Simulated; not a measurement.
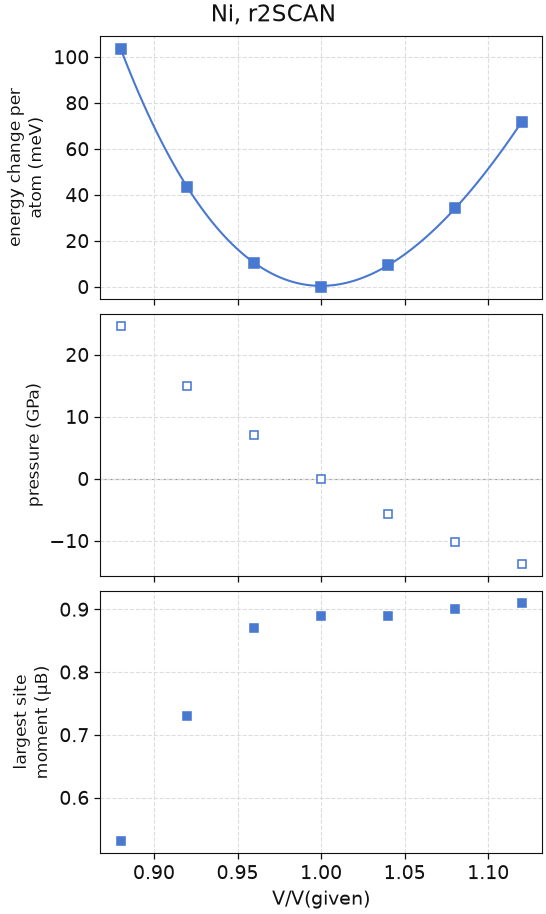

The plot gives the computed energy change per atom, pressure and largest site moment against V/V(given) for Ni, space group Pm-3m (No. 221).

The given structure:
```cif
data_structure
_symmetry_space_group_name_H-M 'P 1'
_symmetry_Int_Tables_number 1
_cell_length_a 2.3053
_cell_length_b 2.3053
_cell_length_c 2.3053
_cell_angle_alpha 90.000
_cell_angle_beta 90.000
_cell_angle_gamma 90.000
_cell_volume 12.25
loop_
_atom_site_label
_atom_site_type_symbol
_atom_site_fract_x
_atom_site_fract_y
_atom_site_fract_z
_atom_site_occupancy
Ni1 Ni 0.00000 0.00000 0.00000 1
```

Computed with an electronic-structure code: plane-wave DFT, scalar-relativistic PAW made under PBE with cores redone for the functional, no dispersion; the given relaxed cell is scaled uniformly, energy at zero smearing counts from the unscaled cell, pressure at the given Fermi-Dirac smearing is positive in compression. Level: r2SCAN, spin-polarised. The state reached is ferromagnetic.

- wave cutoff: 500 eV
- smearing width: 0.05 eV
- k mesh: 15×15×15

V(given) is 12.25 Å³/atom.

### How stiff is the solid, and where is its volume at rest?

A third-order Birch–Murnaghan fit gives V0 = 12.25 Å³/atom, B0 = 154 GPa and B′ = 3.6.

### What does the pressure do across the range?

It falls from 24.66 GPa at V/V(given) 0.88 to −13.77 GPa at 1.12, and changes sign near 1.00.

### How does the largest site moment vary with V/V(given)?

It rises from 0.53 μB at V/V(given) 0.88 to 0.91 μB at 1.12.

Limits of the calculation: search for a lower magnetic state is off.

Timing: 7 timed runs behind this (r2SCAN equation of state) took 14 to 35 s of wall time each (median 23 s), on one thread of Intel Xeon Platinum 8259CL (Skylake/Cascade Lake). Launch command: `dft run input.yaml --threads 1 --pin off --max-ram 3584MiB --backend cpu --events-out ev --progress --plain --runs-dir out`. The hosts were shared with other jobs. The program was a development build.
